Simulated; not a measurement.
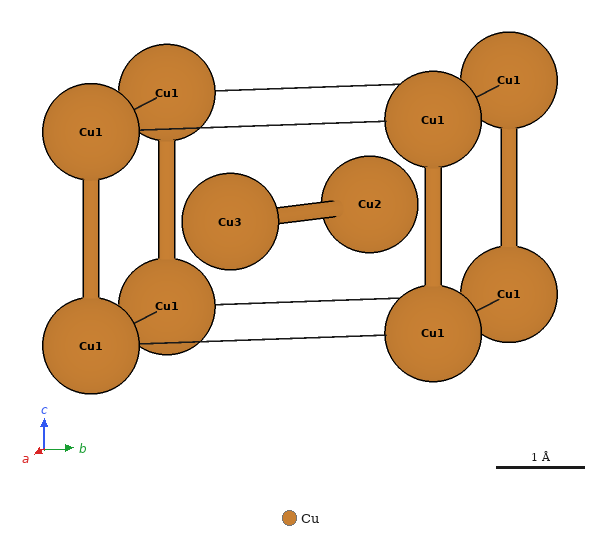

Fig. 1: The input geometry of run 1 (ball-and-stick view of the cell of the calculation, seen slightly off an axis; atoms are numbered from 1 in the order of the input).

## Two runs on Cu

System: Cu (3 atoms in the cell).
Method of run 1: DFT, PBE, all-electron PAW with datasets made for the crystal, scalar-relativistic, no spin polarisation.

Text and figures count atoms from 1; the logs count them from 0 in places.

### The input, run 1
```yaml
crystal:
  lattice:
    - [4.1299563434, 0.0, 0.0]
    - [-2.0649781717, 3.57664711, 0.0]
    - [0.0, 0.0, 2.472527354]
  atoms:
    - { symbol: Cu, position: [0.0, 0.0, 0.0] }
    - { symbol: Cu, position: [0.3333333333, 0.6666666667, 0.5] }
    - { symbol: Cu, position: [0.6666666667, 0.3333333333, 0.5] }
kpoints:
  mp_grid: { grid: [9, 9, 12] }
scf:
  occupations: { method: fermi_dirac, width: 0.08 }
hamiltonian:
  xc: pbe
  pseudopotentials: { kind: all_electron, datasets: crystal }
output:
  forces: true
  stress: true
  eigenvalues: true
```

Launched with:
```bash
dft run input.yaml --threads 1 --pin off --max-ram 3072MiB --backend cpu --events-out ev --progress --plain --runs-dir out
```

Hardware: 1 thread of Arm Neoverse V2, 24 GiB of memory available, shared host.

### Output, shortened to warnings, some set-up lines, iterations and results (run 1)
```
Basis set: ecut = 340 eV, 511 PW (Γ), exchange–correlation on 50×50×30 points (8 copies of the dense FFT grid, shifted against one another)
Symmetry: 24 space group operations
k-points: 84 of 972
Initial density: superposition of atomic densities (neutral atoms: chi_scale 0, normalization atom)
[...]
SCF iter   1: F=—  HF=-135105.166356 eV  |F-HF|=—  |Δ(HF+E_count)|=         —  Δρ=1.95e-1  dr2=1.06e1  ethr=3.21e-2  ⟨swp⟩=2.0  Hψ=9291  notcnv=0
SCF iter   2: F=—  HF=-135104.056084 eV  |F-HF|=—  |Δ(HF+E_count)|=    1.11e0  Δρ=5.35e-2  dr2=5.33e-1  ethr=1.61e-3  ⟨swp⟩=2.0  Hψ=8145  notcnv=0
SCF iter   3: F=—  HF=-135102.753920 eV  |F-HF|=—  |Δ(HF+E_count)|=    1.30e0  Δρ=3.12e-2  dr2=3.20e-1  ethr=1.61e-3  ⟨swp⟩=3.1  Hψ=5097  notcnv=1
SCF iter   4: F=—  HF=-135102.815525 eV  |F-HF|=—  |Δ(HF+E_count)|=   6.16e-2  Δρ=4.51e-2  dr2=8.20e-1  ethr=9.69e-4  ⟨swp⟩=3.1  Hψ=5087  notcnv=1  defer=1  recentre
SCF iter   5: F=—  HF=-135102.640591 eV  |F-HF|=—  |Δ(HF+E_count)|=   1.75e-1  Δρ=3.88e-3  dr2=2.18e-3  ethr=9.69e-4  ⟨swp⟩=3.2  Hψ=4328  notcnv=0
SCF iter   6: F=—  HF=-135102.651871 eV  |F-HF|=—  |Δ(HF+E_count)|=   1.13e-2  Δρ=3.66e-3  dr2=3.65e-3  ethr=6.62e-6  ⟨swp⟩=3.1  Hψ=4123  notcnv=0  defer=1
SCF iter   7: F=—  HF=-135102.653849 eV  |F-HF|=—  |Δ(HF+E_count)|=   1.98e-3  Δρ=6.41e-4  dr2=9.62e-5  ethr=6.62e-6  ⟨swp⟩=3.0  Hψ=3369  notcnv=0
SCF iter   8: F=—  HF=-135102.653835 eV  |F-HF|=—  |Δ(HF+E_count)|=   1.40e-5  Δρ=1.32e-4  dr2=2.51e-6  ethr=2.92e-7  ⟨swp⟩=2.9  Hψ=4022  notcnv=0
SCF iter   9: F=—  HF=-135102.653838 eV  |F-HF|=—  |Δ(HF+E_count)|=   2.64e-6  Δρ=4.86e-5  dr2=8.20e-7  ethr=7.61e-9  ⟨swp⟩=3.0  Hψ=4367  notcnv=0
SCF iter  10: F=-135102.653838 eV  HF=-135102.653838 eV  |F-HF|=2.63e-8  |Δ(HF+E_count)|=   9.50e-8  Δρ=7.01e-6  dr2=1.84e-8  ethr=2.48e-9  ⟨swp⟩=2.5  Hψ=3256  notcnv=0
SCF 1 converged in 10 iterations: F = -135102.653835 eV  dr2 = 1.84e-8
  Residual-converged pass: ⟨swp⟩=3.5  Hψ=4542  notcnv=0  max |occ|·‖R‖ = 6.4e-6 eV (tolerance 6.5e-6 eV)  dr2=2.09e-8  dr2_onsite=2.39e-8  max |Δocc| = 3.8e-10
SCF converged after 10 iterations
Free energy (F): -135102.653835 eV
Harris-Foulkes:  -135102.653835 eV  (|F-HF|=2.63e-8)
Internal energy: -135102.635293 eV  (E = F + TS)
E sigma→0 (E₀):  -135102.644564 eV
Entropy (-TS):   -0.018543 eV (-6.181 meV/atom)
Past the cutoff: the bands carry plane waves up to 1.75 times it, of which those up to 1.5 times it add -0.000474 eV an atom, each by itself; the spheres take 0.000340 eV an atom off the energy for waves past 1.75 times it
By the cutoff:   a pressure is off by up to 0.010 GPa (1.2 times the spheres' own share and the shells' term, over an atom's volume, and 0.004 GPa: a bound that held against runs at twice the plane waves)
Past the cutoffs: a stress includes 0.0022 GPa for waves and charges beyond them, in addition to the slope of what the spheres take
In the spheres:  the bands' charges fall short by 2.3e-7 e at most (sound up to 1e-3), those of shells solved beside the bands by 1.0e-7 e (sound up to 5e-4)
Fermi energy:    15.991173 eV
--- Per-component energies (eV) ---
  E_band       = 430.208984
  E_kinetic    = 324.580849
  E_local      = -7468.886522  (includes V_loc(G=0)·N_el)
  E_nonlocal   = 310.941591
  E_hartree    = 3832.399754
  E_xc         = -119.859686
  E_vxc        = -145.044301  (∫ρ·V_xc dr)
  E_paw        = -141083.239073  (= ΣΔE_a)
  E_vpaw       = -19132.403823  (= ΣTr[D̂ρ^β])
  E_ewald      = -9774.795077
  E_smearing   = -0.018543  (= −TS)
  E_closure    = 18876.222871  (closes the sum)
  Σ components = -135102.653835   (vs F -135102.653835, Δ=0.00e0)
  The terms above E_closure are by the made datasets' own strengths, without shells solved beside the bands.
--- Forces (eV/Å), atoms counted from 1 ---
  atom   1  Cu     0.00000000     0.00000000     0.00000000
  atom   2  Cu     0.00000000    -0.00000000    -0.00000000
  atom   3  Cu     0.00000000     0.00000000     0.00000000
  max |Σ_I F_I| component: 9.25e-18 eV/Å
--- Stress (GPa, compression-positive) ---
       -0.008163      -0.000000       0.000000
        0.000000      -0.008163      -0.000000
       -0.000000      -0.000000       0.006950
  P = ⅓ Tr σ = -0.0031 GPa (-0.031 kbar)
  It holds what live shells' own plane waves past their cutoff add
```

Run 2 used a changed input.

### The two runs side by side

| quantity | run 1 | run 2 |
| --- | --- | --- |
| outcome | converged | converged |
| free energy per atom (eV) | −45034.2179 | −45034.2353 |
| energy per atom, smearing taken to zero (eV) | −45034.2149 | −45034.2137 |
| pressure (GPa) | 0.00 | 0.15 |
| largest force (eV/Å) | 0.000 | 0.000 |
| SCF iterations | 10 | 10 |
| irreducible k-points | 84 | 84 |
| plane waves at Γ | 511 | 511 |
| wall time (shared host) | 13 s | 14 s |

Which change of the input explains these differences?

The change (lines with − go, lines with + come):
```diff
-  occupations: { method: fermi_dirac, width: 0.08 }
+  occupations: { method: fermi_dirac, width: 0.2 }
```

The energy of run 2 (smearing taken to zero) is 1.2 meV per atom higher, which measures how much it depends on this numerical setting. The pressure goes from 0.00 to 0.15 GPa. The free energy holds the term −TS of the smearing, so it falls as the width grows. The number of SCF iterations is the same.

### Output, shortened to warnings, some set-up lines, iterations and results (run 2)
```
Basis set: ecut = 340 eV, 511 PW (Γ), exchange–correlation on 50×50×30 points (8 copies of the dense FFT grid, shifted against one another)
Symmetry: 24 space group operations
k-points: 84 of 972
Initial density: superposition of atomic densities (neutral atoms: chi_scale 0, normalization atom)
[...]
SCF iter   1: F=—  HF=-135105.254654 eV  |F-HF|=—  |Δ(HF+E_count)|=         —  Δρ=1.97e-1  dr2=1.09e1  ethr=3.28e-2  ⟨swp⟩=2.1  Hψ=9829  notcnv=0
SCF iter   2: F=—  HF=-135104.151281 eV  |F-HF|=—  |Δ(HF+E_count)|=    1.10e0  Δρ=5.54e-2  dr2=5.77e-1  ethr=1.74e-3  ⟨swp⟩=2.0  Hψ=8079  notcnv=0  defer=1
SCF iter   3: F=—  HF=-135102.806025 eV  |F-HF|=—  |Δ(HF+E_count)|=    1.35e0  Δρ=3.11e-2  dr2=3.18e-1  ethr=1.74e-3  ⟨swp⟩=3.0  Hψ=5146  notcnv=0  defer=1
SCF iter   4: F=—  HF=-135102.857504 eV  |F-HF|=—  |Δ(HF+E_count)|=   5.15e-2  Δρ=4.41e-2  dr2=7.91e-1  ethr=9.63e-4  ⟨swp⟩=3.1  Hψ=5028  notcnv=0  defer=2  recentre
SCF iter   5: F=—  HF=-135102.692428 eV  |F-HF|=—  |Δ(HF+E_count)|=   1.65e-1  Δρ=3.88e-3  dr2=2.28e-3  ethr=9.63e-4  ⟨swp⟩=3.0  Hψ=4159  notcnv=0
SCF iter   6: F=—  HF=-135102.704045 eV  |F-HF|=—  |Δ(HF+E_count)|=   1.16e-2  Δρ=3.99e-3  dr2=4.35e-3  ethr=6.91e-6  ⟨swp⟩=3.0  Hψ=4318  notcnv=0
SCF iter   7: F=—  HF=-135102.705871 eV  |F-HF|=—  |Δ(HF+E_count)|=   1.83e-3  Δρ=6.21e-4  dr2=8.86e-5  ethr=6.91e-6  ⟨swp⟩=3.0  Hψ=3503  notcnv=0
SCF iter   8: F=—  HF=-135102.705858 eV  |F-HF|=—  |Δ(HF+E_count)|=   1.30e-5  Δρ=1.29e-4  dr2=2.29e-6  ethr=2.68e-7  ⟨swp⟩=2.6  Hψ=4034  notcnv=0
SCF iter   9: F=—  HF=-135102.705861 eV  |F-HF|=—  |Δ(HF+E_count)|=   2.72e-6  Δρ=5.48e-5  dr2=1.10e-6  ethr=6.95e-9  ⟨swp⟩=3.0  Hψ=4568  notcnv=0
SCF iter  10: F=-135102.705860 eV  HF=-135102.705860 eV  |F-HF|=9.87e-9  |Δ(HF+E_count)|=   1.18e-7  Δρ=4.89e-6  dr2=8.51e-9  ethr=3.34e-9  ⟨swp⟩=2.1  Hψ=3322  notcnv=0
SCF 1 converged in 10 iterations: F = -135102.705858 eV  dr2 = 8.51e-9
  Residual-converged pass: ⟨swp⟩=3.4  Hψ=4659  notcnv=0  max |occ|·‖R‖ = 6.4e-6 eV (tolerance 6.5e-6 eV)  dr2=9.84e-9  dr2_onsite=1.41e-8  max |Δocc| = 7.4e-10
SCF converged after 10 iterations
Free energy (F): -135102.705858 eV
Harris-Foulkes:  -135102.705858 eV  (|F-HF|=9.87e-9)
Internal energy: -135102.576235 eV  (E = F + TS)
E sigma→0 (E₀):  -135102.641046 eV
Entropy (-TS):   -0.129623 eV (-43.208 meV/atom)
Past the cutoff: the bands carry plane waves up to 1.75 times it, of which those up to 1.5 times it add -0.000476 eV an atom, each by itself; the spheres take 0.000339 eV an atom off the energy for waves past 1.75 times it
By the cutoff:   a pressure is off by up to 0.010 GPa (1.2 times the spheres' own share and the shells' term, over an atom's volume, and 0.004 GPa: a bound that held against runs at twice the plane waves)
Past the cutoffs: a stress includes 0.0022 GPa for waves and charges beyond them, in addition to the slope of what the spheres take
In the spheres:  the bands' charges fall short by 1.4e-6 e at most (sound up to 1e-3), those of shells solved beside the bands by 1.0e-7 e (sound up to 5e-4)
Fermi energy:    15.994024 eV
--- Per-component energies (eV) ---
  E_band       = 430.041033
  E_kinetic    = 324.533256
  E_local      = -7468.207753  (includes V_loc(G=0)·N_el)
  E_nonlocal   = 310.928521
  E_hartree    = 3831.776763
  E_xc         = -119.895509
  E_vxc        = -145.091108  (∫ρ·V_xc dr)
  E_paw        = -141083.527845  (= ΣΔE_a)
  E_vpaw       = -19132.284063  (= ΣTr[D̂ρ^β])
  E_ewald      = -9774.795077
  E_smearing   = -0.129623  (= −TS)
  E_closure    = 18876.611408  (closes the sum)
  Σ components = -135102.705858   (vs F -135102.705858, Δ=0.00e0)
  The terms above E_closure are by the made datasets' own strengths, without shells solved beside the bands.
--- Forces (eV/Å), atoms counted from 1 ---
  atom   1  Cu     0.00000000     0.00000000     0.00000000
  atom   2  Cu    -0.00000000    -0.00000000    -0.00000000
  atom   3  Cu    -0.00000000     0.00000000     0.00000000
  max |Σ_I F_I| component: 1.85e-17 eV/Å
--- Stress (GPa, compression-positive) ---
        0.042544      -0.000000      -0.000000
        0.000000       0.042544      -0.000000
        0.000000      -0.000000       0.379791
  P = ⅓ Tr σ = 0.1550 GPa (1.550 kbar)
  It holds what live shells' own plane waves past their cutoff add
```

For run 2: These settings are looser than, or depart from, a standard set-up, so the numbers are not reference values for this system.
